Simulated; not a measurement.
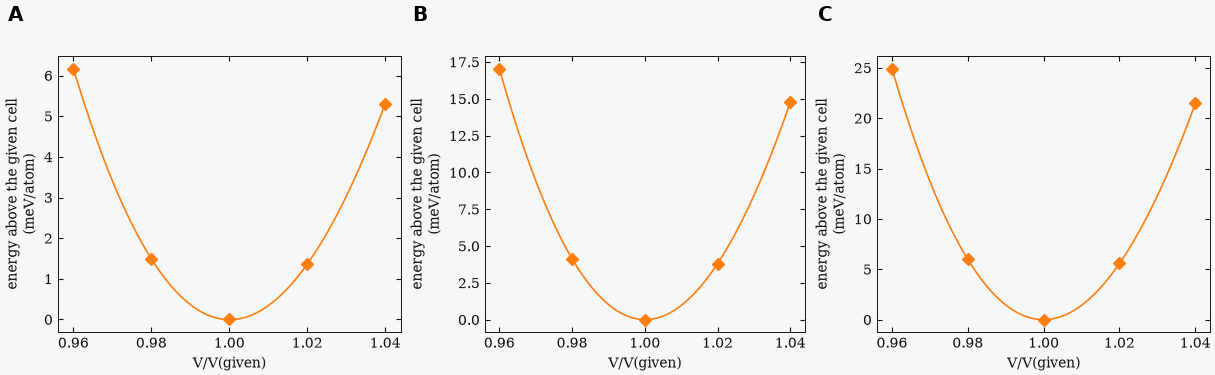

Each panel shows the energy above the given cell against V/V(given) for one of these solids: CaF₂, Fm-3m (No. 225), 13.3 Å³/atom; HfIr₃, Pm-3m (No. 221), 15.1 Å³/atom; ZrN, Fm-3m (No. 225), 11.8 Å³/atom.

Method: plane-wave density functional theory, PAW datasets, Gaussian smearing 0.05 eV: equation of state, the given cell scaled in volume with shape and atoms relaxed at each volume (as far as symmetry leaves them free); third-order Birch-Murnaghan fit. Level: PBEsol, no spin polarisation.

Which panel belongs to which solid?

Answer. A is CaF₂ (energy above the given cell from 0.00 meV/atom to 6.17 meV/atom, V0 13.27 Å³/atom, B0 86.3 GPa); B is ZrN (energy above the given cell from 0.00 meV/atom to 17.05 meV/atom, V0 11.79 Å³/atom, B0 269 GPa); C is HfIr₃ (energy above the given cell from 0.00 meV/atom to 24.92 meV/atom, V0 15.1 Å³/atom, B0 306 GPa).

Run times: 15 of the runs behind this (PBEsol single point; inputs of 2 to 4 atoms) took 1 to 10 s of wall time each (median 1.4 s), on 4 threads (processor not recorded). The program was a development build.
